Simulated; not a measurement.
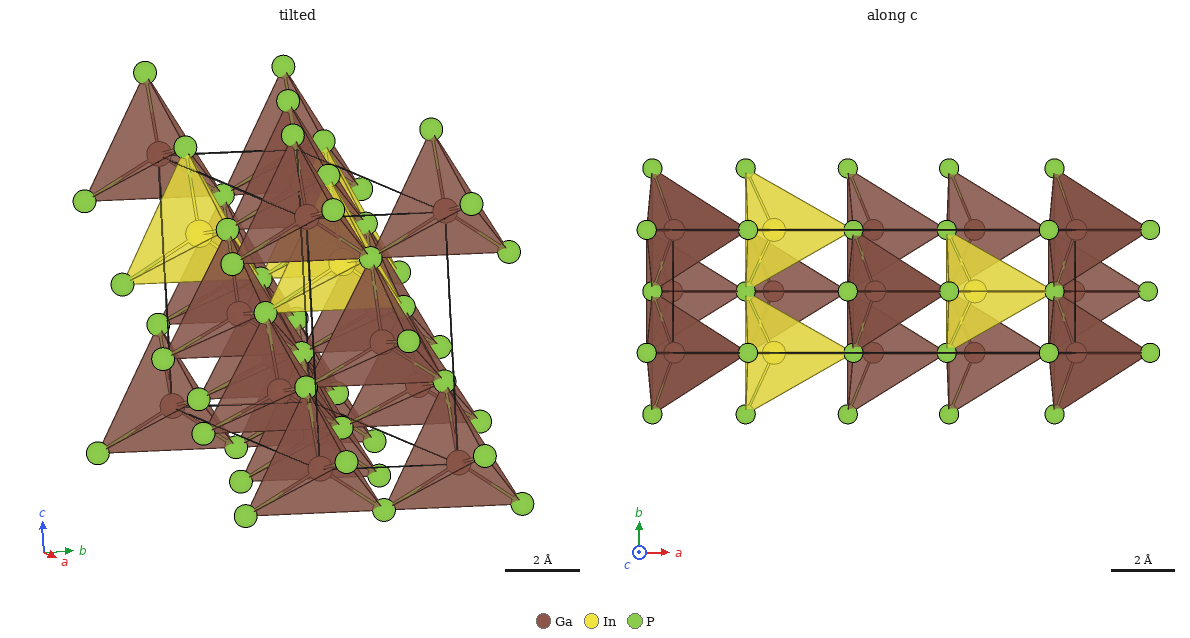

The image is a polyhedral drawing of a crystal, viewed slightly off an axis and along the c axis. The outline marks the conventional unit cell. A few atoms beyond the faces are included.

InGa$_{3}$P$_{4}$, space group Cm (No. 8), a = 13.05 Å, b = 3.93 Å, c = 6.83 Å, α = 90.00°, β = 99.92°, γ = 90.00°.

All computed values are from difference of finished runs, DFT, PBE, plane waves, PAW. Settings: a basis cut at 420 eV.

**Is it conducting or gapped at this level?**

A semiconductor at this level, with a gap of 1.16 eV.

Starting structure: a structure type filled with these elements by a generator (whether the compound takes this form wasn't checked). Earlier steps of the study may have refined or changed the cell and positions. It went into a calculation with the program.
